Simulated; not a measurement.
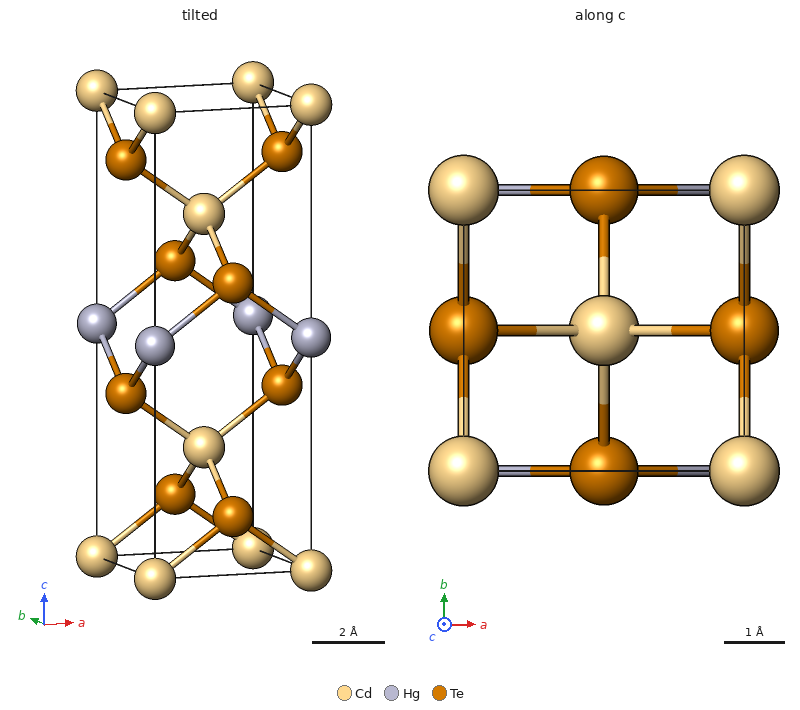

Ball-and-stick representation of a periodic structure, projected slightly off an axis and along the c axis. The wireframe shows the conventional unit cell. Cell: a = 4.69 Å, b = 4.69 Å, c = 13.24 Å, α = 90.00°, β = 90.00°, γ = 90.00°.

The initial geometry was a structure type filled with these elements by a generator (whether the compound takes this form wasn't checked). Earlier steps of the study, as a rule a relaxation of our own, may have changed the cell and positions, so they can lie some per cent off the listed ones. It went into a calculation with the program.

Q: In words:

A: It has the composition Cd3HgTe4. It belongs to space group P-4m2 (No. 115) and has a primitive tetragonal lattice. It has 8 atoms to the cell (3 Cd, 1 Hg, 4 Te). Each Cd has four Te in a tetrahedral arrangement at about 2.9 Å. Hg is linked to four Te in a tetrahedral arrangement at about 2.9 Å. Te takes two kinds of site: 2g with four Cd in a tetrahedral arrangement at about 2.9 Å; 2g with two Cd and two Hg in a tetrahedral arrangement (about 2.9 Å to Cd, 2.9 Å to Hg). The bonds build a three-dimensional framework.

Setup: DFT PBE, scalar-relativistic, plane waves, PAW; a 420 eV plane-wave basis, an 8×8×4 sampling of the Brillouin zone, Gaussian smearing of 0.01 eV, no spin polarisation.

Q: Does it come out as a metal, or with a gap?

A: A semiconductor at this level, with a gap of 0.18 eV, direct.

Q: What are the atomic charges by Bader's partition?

A: Cd +0.52 e; Hg +0.15 e; Te -0.52 to -0.33 e.

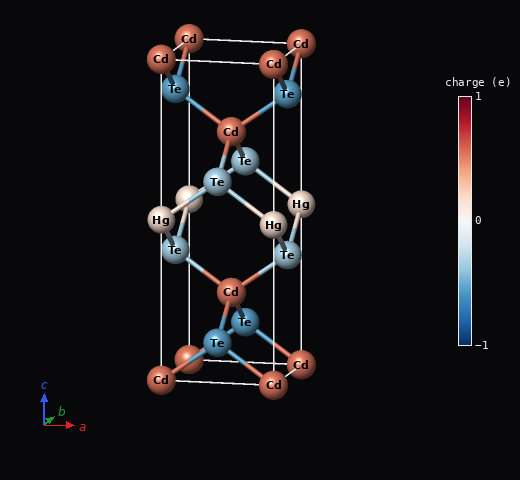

The atoms coloured by those charges. The run's cell of 8 atoms is drawn.

Q: Are forces and stress small enough to call this relaxed?

A: Yes. All forces vanish to within 0.01 eV/Å. The pressure is 0.0 GPa, close to zero.

Cost: the PBE single point behind this (8 atoms in its input) took 13 min on one thread of Intel Xeon at 2.5 GHz (Skylake/Cascade Lake), with a peak memory of 2 GiB. Command: `dft run input.yaml --threads 1 --pin off --max-ram 2560MiB --backend cpu --events-out ev --progress --plain --runs-dir out`. The host was shared, and the program was a development build.
